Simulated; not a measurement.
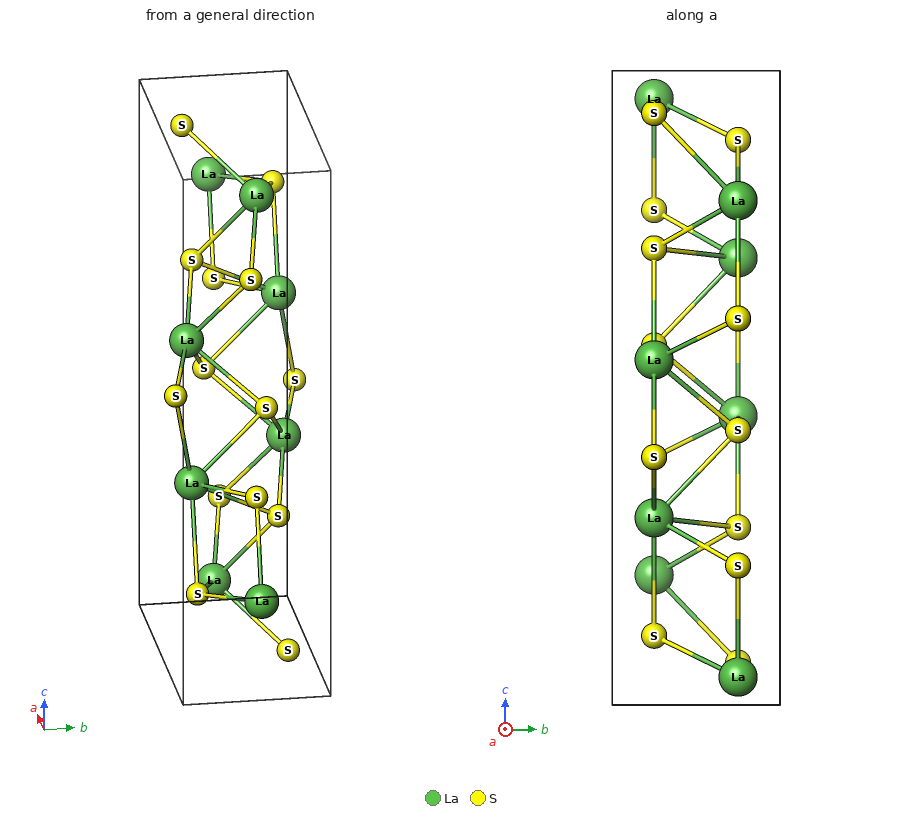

Drawn in the ball-and-stick manner and seen from a general direction and along the a axis. The edges of the conventional unit cell are marked.

Lattice: a = 7.634 Å, b = 4.206 Å, c = 15.897 Å, α = 90.00°, β = 90.00°, γ = 90.00°.

Contacts drawn as bonds: La–S up to 3.65 Å (cut-off distances).

What is the chemical formula?

Answer. La$_{2}$S$_{3}$. The cell holds 8 La, 12 S, counting shared atoms by their share.

Determine the space group.

Answer. Pnma (No. 62), with La on 4c, La on 4c, S on 4c, S on 4c and S on 4c.

Describe the connectivity.

Answer. The bonds build a three-dimensional framework.

The structure comes from a structure as deposited in the Crystallography Open Database. The cell was then strained or its atoms displaced on purpose. It was run through an electronic-structure code as a DFT input.

Run time: the run behind this (20 atoms in its input) took 47 s on 4 threads (processor not recorded). Command: `dft run input.yaml --threads 4 --pin off --max-ram 8192MiB --backend cpu --events-out ev --progress --plain --runs-dir out`. The program was a development build.
